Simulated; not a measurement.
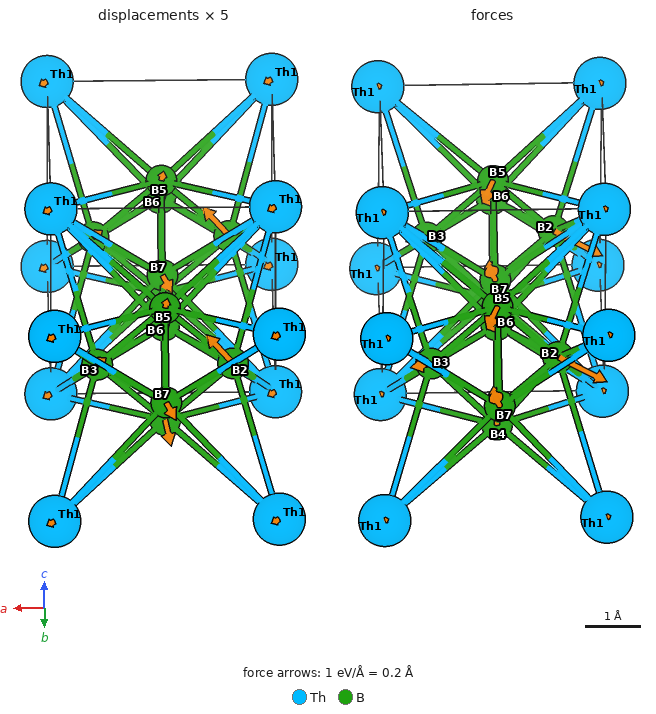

Left: a crystal of ThB6 (built on the CaB6 type), with orange arrows for the displacements applied to it (without the part that the change of the cell carries along). Right: the displaced structure with the computed forces. Besides, the cell is strained by +1.0 % along [1 −3 −2], −0.8 % along [3 2 −2], −2.0 % along [3 −1 3] (volume −1.9 %). Style: ball-and-stick. Shown: the cell of the calculation, repeated 1 × 2 × 1 with one cell outlined, from a free direction.

These are results of DFT PBE, scalar-relativistic, plane waves, PAW, not measurements. Set-up: plane-wave cutoff 420 eV; k-point mesh 8 × 8 × 8; occupations gaussian; smearing width 0.05 eV; no spin polarisation.

### Where do the forces point?

Atoms are displaced by up to 0.15 Å (root mean square over those that move 0.08 Å) relative to the cell: B2 0.15 Å roughly along [1 −1 1], Th1 0.04 Å roughly along [3 2 −1]. No relaxation follows. Among the bonded contacts that change: B–Th 3.016 → 2.871 to 3.113 Å, B–B 1.758 → 1.621 to 1.850 Å, B–B 1.622 → 1.498 to 1.742 Å. The space group (tolerance 0.01 Å) goes from Pm-3m (No. 221) to P1 (No. 1). It costs 110 meV per atom. Pressure: 0.2 GPa before, 7.0 GPa after. The principal stresses (compression positive) are 13.9 GPa along [2 0 3], 5.3 GPa along [3 −1 −2], 1.9 GPa along [1 3 −1]. The largest force is 5.1 eV/Å, on B2, along [−3 1 −1]. The forces mostly point back along the displacements (cosine −0.85). Both are metals.

Wall times with 7 atoms in the input: PBE relaxation, 3.2 s; PBE single point, 13 s. They ran on 4 threads of Arm Neoverse V1. Launch command: `dft run input.yaml --threads 4 --pin off --max-ram 8192MiB --backend cpu --events-out ev --progress --plain --runs-dir out`. Each time covers all that its run computed. The hosts were shared with other jobs. The program was a development build.
